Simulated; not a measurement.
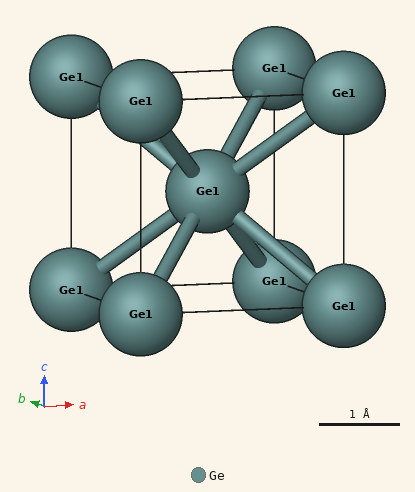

Fig. 1: The structure as given in the input (ball-and-stick view of the cell 2 times as large as that of the calculation, set on its symmetry axes, seen slightly off an axis; atoms are numbered from 1 in the order of the input). An atom can appear more than once, as a periodic image. Near neighbours in the periodic cell (some may lie outside the picture): Ge has 8 Ge at 2.34 Å.

**Mending a single-point calculation on Ge**

System: Ge (1 atom in the cell).
Method of run A: DFT, LDA, all-electron LAPW.

Text and figures count atoms from 1; the logs count them from 0 in places.

**Input file, run A**
```yaml
crystal:
  lattice:
    - [-1.3502755144, 1.3502755144, 1.3502755144]
    - [1.3502755144, -1.3502755144, 1.3502755144]
    - [1.3502755144, 1.3502755144, -1.3502755144]
  atoms:
    - { symbol: Ge, position: [0.0, 0.0, 0.0] }
kpoints:
  mp_grid: { grid: [18, 18, 18] }
scf:
  occupations: { method: fermi_dirac, width: 0.1 }
  convergence: { dr2_threshold: 0.0 }
  max_iter: 50
hamiltonian:
  xc: lda
  pseudopotentials: { kind: all_electron, lapw: { basis_error: 0.001 } }
output:
  forces: true
  stress: true
  eigenvalues: true
  populations: true
```

Launched with:
```bash
dft run input.yaml --threads 1 --pin off --max-ram 2048MiB --backend cpu --events-out ev --progress --plain --runs-dir out
```

Hardware: 1 thread of Arm Neoverse V1, 24 GiB of memory available, shared host.

**Output (run A)**
```
Error: invalid value for `scf.convergence.dr2_threshold`: must be finite and > 0; got 0 eV
```

> What went wrong, and how is the input to be mended?

The input was spoiled on purpose: a threshold that can't be met (`scf.convergence.dr2_threshold`). The program refused the input: “invalid value for `scf.convergence.dr2_threshold`: must be finite and > 0; got 0 eV”

A run of the same system that converges differs from this input as follows (lines with − go, lines with + come):
```diff
-  convergence: { dr2_threshold: 0.0 }
-  max_iter: 50
```

**Output, shortened to warnings, some set-up lines, iterations and results (run B)**
```
Basis set: ecut = 356.0153157170466 eV, 141 PW (Γ), exchange–correlation at level 2
Symmetry: 48 space group operations
k-points: 195 of 5832
Initial density: superposition of atomic densities (chi_scale 0.1, normalization cell)
[...]
SCF iter   1: F=—  HF=-57034.306611 eV  |F-HF|=—  |Δ(HF+E_count)|=         —  Δρ=1.57e-2  dr2=7.04e-3  ethr=3.20e-5  ⟨swp⟩=3.5  Hψ=21367  notcnv=0
SCF iter   2: F=—  HF=-57034.257576 eV  |F-HF|=—  |Δ(HF+E_count)|=   4.90e-2  Δρ=7.26e-3  dr2=1.67e-3  ethr=3.20e-5  ⟨swp⟩=2.0  Hψ=8167  notcnv=0
SCF iter   3: F=—  HF=-57034.251556 eV  |F-HF|=—  |Δ(HF+E_count)|=   6.02e-3  Δρ=3.93e-3  dr2=4.90e-4  ethr=7.61e-6  ⟨swp⟩=2.0  Hψ=7960  notcnv=0
SCF iter   4: F=—  HF=-57034.250668 eV  |F-HF|=—  |Δ(HF+E_count)|=   8.88e-4  Δρ=1.17e-3  dr2=4.58e-5  ethr=2.08e-7  ⟨swp⟩=2.0  Hψ=13840  notcnv=0
SCF iter   5: F=—  HF=-57034.250616 eV  |F-HF|=—  |Δ(HF+E_count)|=   5.25e-5  Δρ=1.45e-4  dr2=7.14e-7  ethr=2.08e-7  ⟨swp⟩=2.0  Hψ=7964  notcnv=0
SCF iter   6: F=-57034.250615 eV  HF=-57034.250615 eV  |F-HF|=3.27e-9  |Δ(HF+E_count)|=   7.13e-7  Δρ=9.34e-6  dr2=3.05e-9  ethr=3.25e-9  ⟨swp⟩=2.0  Hψ=7971  notcnv=0
SCF 1 converged in 6 iterations: F = -57034.250615 eV  dr2 = 3.05e-9
SCF converged after 6 iterations
Free energy (F): -57034.250615 eV
Harris-Foulkes:  -57034.250615 eV  (|F-HF|=3.27e-9)
Internal energy: -57034.239845 eV  (E = F + TS)
E sigma→0 (E₀):  -57034.245230 eV
Entropy (-TS):   -0.010770 eV (-10.770 meV/atom)
Fermi energy:    27.389240 eV
--- Per-component energies (eV) ---
  E_band       = -682.620761
  E_kinetic    = 58241.676223
  E_xc         = -2097.169610
  E_electrostatic = -113178.746457  (all electrons and nuclei)
  E_smearing   = -0.010770  (= −TS)
  E_closure    = 0.000000  (closes the sum)
  E_atoms      = -57031.971756  (free atoms, spherical and without spin; not in F)
  Σ components = -57034.250615   (vs F -57034.250615, Δ=0.00e0)
  Basis errors (estimates in eV, not in F): energy 2.5e-4 per atom: plane waves 2.5e-4 (1.3e-4 summed), levels above the bands 2.3e-83, relativity 5.7e-9, radial functions 5.6e-6, core shells 3.3e-12; eigenvalues (radial functions only) 2.8e-5; not estimated: angular momenta, meshes, grids; target …
--- Forces (eV/Å), atoms counted from 1 ---
  atom   1  Ge     0.00000000     0.00000000    -0.00000000
  max |Σ_I F_I| component: 3.00e-31 eV/Å
--- Stress (GPa, compression-positive) ---
      181.156872      -0.000000      -0.000000
       -0.000000     181.156872      -0.000000
       -0.000000      -0.000000     181.156872
  P = ⅓ Tr σ = 181.1569 GPa (1811.569 kbar)
--- Löwdin populations: 1 site ---
  site symbol       q [e]
     0     Ge     31.9416
  spilling = 0.001824 (of n_electrons = 32.000000)
```

**The two runs side by side**

```csv
quantity,run A,run B
outcome,refused,converged
free energy per atom (eV),–,−57034.2506
pressure (GPa),–,181.16
volume per atom (Å³),–,9.85
largest force (eV/Å),–,0.000
SCF iterations,–,6
irreducible k-points,–,195
plane waves at Γ,–,141
```

Notes on run B: The cell is under a pressure of 181 GPa at this level, so it is not at its volume of zero pressure.
